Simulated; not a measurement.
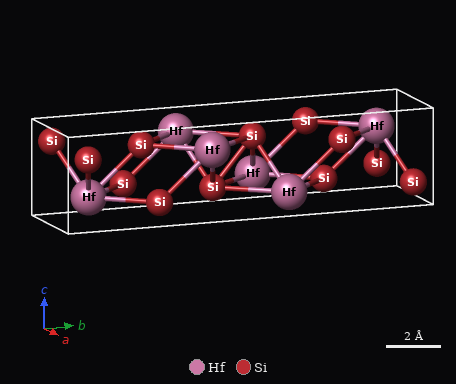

Structure drawing (ball-and-stick), viewed slightly off an axis. The box is the conventional unit cell; atoms on or close to its faces, edges and corners are drawn wherever they repeat.

Size of the cell: a = 3.670 Å, b = 14.584 Å, c = 3.664 Å, α = 90.00°, β = 90.00°, γ = 90.00°.

Bonds are drawn for Hf–Si up to 3.46 Å, Si–Si up to 2.58 Å (cut-off distances).

### What ratio of elements does the structure have?

HfSi$_{2}$. The cell holds 4 Hf, 8 Si, counting shared atoms by their share.

### What are the crystal system and the lattice centring?

Base-centred orthorhombic.

### Which space group does it belong to?

Cmcm (No. 63), with Hf on 4c, Si on 4c and Si on 4c.

The cell started as a structure type known for this compound. The cell was then set to another volume. It was relaxed at fixed volume with DFT PBE, spin-orbit coupling, plane waves, PAW.

Time and hardware: the PBE fixed-volume relaxation with spin-orbit coupling behind this (6 atoms in its input) took 75 s on 4 threads of AMD EPYC 7R43 (Zen 3), with a peak memory of 1.7 GiB. The host was shared with other jobs. The program was a development build.
